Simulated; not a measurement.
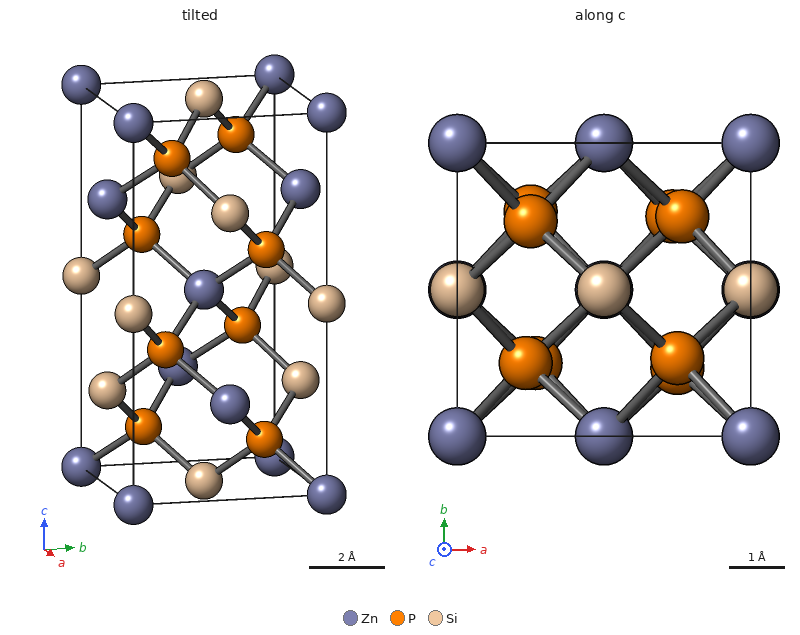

Drawn in the ball-and-stick manner and seen slightly off an axis and along the c axis. Thin lines show the conventional unit cell, with boundary atoms drawn in all their periodic places.

ZnSiP2, chalcopyrite, space group I-42d (No. 122), a = 5.377 Å, b = 5.377 Å, c = 10.468 Å, α = 90.00°, β = 90.00°, γ = 90.00°. The starting point was a structure type filled with these elements by a generator (whether the compound takes this form wasn't checked). Earlier steps of the study may have refined or changed the cell and positions. It went into a calculation with the program.

This one geometry was computed with an electronic-structure code (DFT, plane waves, PAW) at four levels of theory: r2SCAN, HSE06, PBE and PBE0. It was relaxed beforehand with r2SCAN.

Q: Which level gives the highest pressure at this volume, and what does that say about its equilibrium volume?

A: Highest: PBE (2.0 GPa), which points to the largest equilibrium volume. Lowest, with the smallest volume: r2SCAN (0.0 GPa). Levels within 0.5 GPa of each other can't be told apart.

Q: How does the band gap change with the level of theory?

A: PBE: a gap of 1.31 eV, direct; r2SCAN: a gap of 1.56 eV, direct; HSE06: a gap of 1.99 eV, direct; PBE0: a gap of 2.65 eV, direct.

Q: Collect the results in a table.

A:
| level | cutoff (eV) | k-mesh of the run's cell | gap (eV) | pressure (GPa) |
| --- | --- | --- | --- | --- |
| r2SCAN | 500 | 6×6×6 | 1.56 | 0.0 |
| HSE06 | 420 | 4×4×4 | 1.99 | 0.7 |
| PBE | 420 | 6×6×6 | 1.31 | 2.0 |
| PBE0 | 420 | 4×4×4 | 2.65 | 0.5 |

Gaps are taken on the k-mesh, the band path or extra points of each run.

Wall times with 8 atoms in the input, where recorded: PBE band structure, 12 s; r2SCAN single point, 14 s. They ran on 2 threads (processor not recorded). Launch command: `dft run input.yaml --threads 2 --pin off --max-ram 18432MiB --backend cpu --events-out ev --progress --plain --runs-dir out`. Each time covers all that its run computed. The program was a development build.
